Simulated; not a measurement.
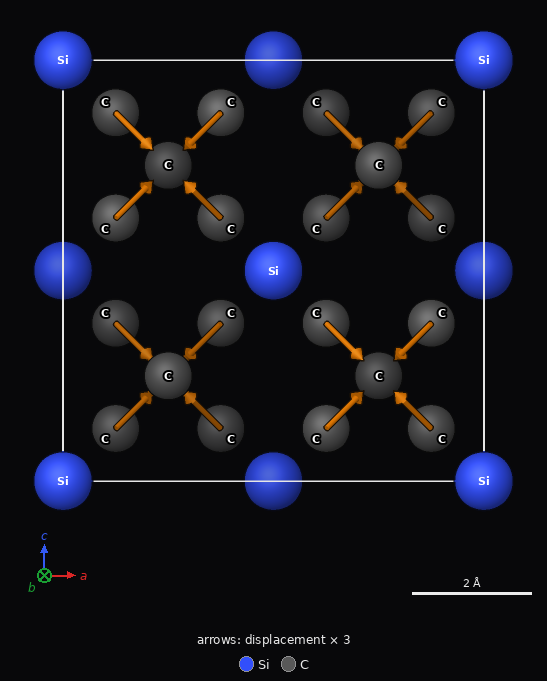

This is a relaxation of solid SiC5 (a generated structure, set up in F-43m) (coarse preliminary run). The starting structure is drawn; orange arrows show the displacements (the part carried along by the change of the cell is left out), magnified 3 times.

Style: ball-and-stick. Shown: the conventional cell (4 times the calculation's cell), along the b axis. Lengths and directions refer to the drawn axes.

Computed with an electronic-structure code, DFT PBE, scalar-relativistic, plane waves, PAW.

Input file:
```yaml
crystal:
  lattice:
    - [0.0, 3.54145726, 3.54145726]
    - [3.54145726, 0.0, 3.54145726]
    - [3.54145726, 3.54145726, 0.0]
  atoms:
    - { symbol: Si, position: [0.0, 0.0, 0.0] }
    - { symbol: C, position: [0.75, 0.75, 0.75] }
    - { symbol: C, position: [0.375, 0.375, 0.875] }
    - { symbol: C, position: [0.375, 0.875, 0.375] }
    - { symbol: C, position: [0.875, 0.375, 0.375] }
    - { symbol: C, position: [0.375, 0.375, 0.375] }
basis:
  ecutwfc: 420
kpoints:
  mp_grid: { grid: [4, 4, 4] }
hamiltonian:
  xc: pbe
scf:
  occupations: { method: gaussian, width: 0.1 }
  lower_state_search: "off"
output:
  forces: true
  stress: true
  eigenvalues: true
relax:
  adjacent_minimum: "off"
  f_tol: 0.04
  max_steps: 70
  cell: { stress_tol: 0.4 }
```

Command:
```bash
dft run input.yaml --threads 1 --pin off --max-ram 2560MiB --backend cpu --events-out ev --progress --plain --runs-dir out
```

### What happened in the run?

The largest moves relative to the cell, 0.37 Å, are those of C3, C4, C5 and C6. C6 goes along [−1 1 −1]. Si stays in place. The drawn cell changes as follows: a = b = c 7.083 → 6.146 Å (−13.2 %); the volume changes by −34.7 %. Some distances before and after: C3–C4 2.504 → 1.563 Å, Si1–C3 2.936 → 2.510 Å, Si1–C2 3.067 → 2.661 Å. New near contacts form: C3–C4 (2.50 → 1.56 Å), C3–C5 (2.50 → 1.56 Å), C3–C6 (2.50 → 1.56 Å), C4–C5 (2.50 → 1.56 Å). The space group stays F-43m (No. 216). After 7 accepted moves (8 points after the start) the energy has fallen by 7.829 eV per cell of the calculation. The largest force component goes from 0.11 to 0.005 eV/Å. The pressure goes from −24.27 to −0.26 GPa. The SCF was repeated once at an unchanged geometry on a basis and grid sized afresh for the cell, which shifted the energy by 15.8 meV per cell of the calculation at most. The run took 15 s on 1 thread of Intel(R) Xeon(R) Processor @ 2.70GHz, on a shared host, peak memory 0.36 GiB.
